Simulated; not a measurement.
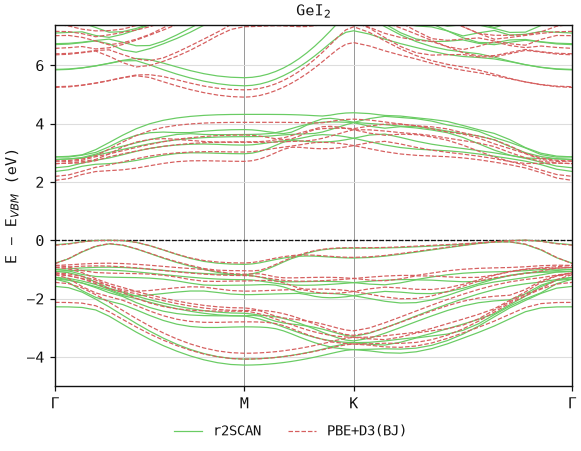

Band structures of GeI2 (sheet), 6 atoms in the cell, by two methods on the same cell. Each is counted from its own valence-band top.

### How do the methods compare?

r2SCAN gives a gap of 2.36 eV along the path and PBE+D3(BJ) gives a gap of 2.05 eV along the path. Over the top 3 filled bands the two differ by 0.06 eV on average.

Settings. r2SCAN: DFT r2SCAN, scalar-relativistic, plane waves, PAW, no spin polarisation, 6×6×1 k mesh, 500 eV cutoff, Gaussian smearing of 0.02 eV. PBE+D3(BJ): DFT PBE+D3(BJ), scalar-relativistic, plane waves, PAW, no spin polarisation, 6×6×1 k mesh, 420 eV cutoff, Gaussian smearing of 0.02 eV.

The structure is an invented one, so it need not be a known or stable phase. Spin-orbit coupling is left out, which matters for I.

Wall time of the runs with 6 atoms in the input: PBE+D3(BJ) single point, 4.7 min; r2SCAN single point, 8.2 min. They ran on one thread of AMD EPYC (Zen 3). This isn't a like-for-like benchmark. The hosts were shared, so the times are rough. The program was a development build.
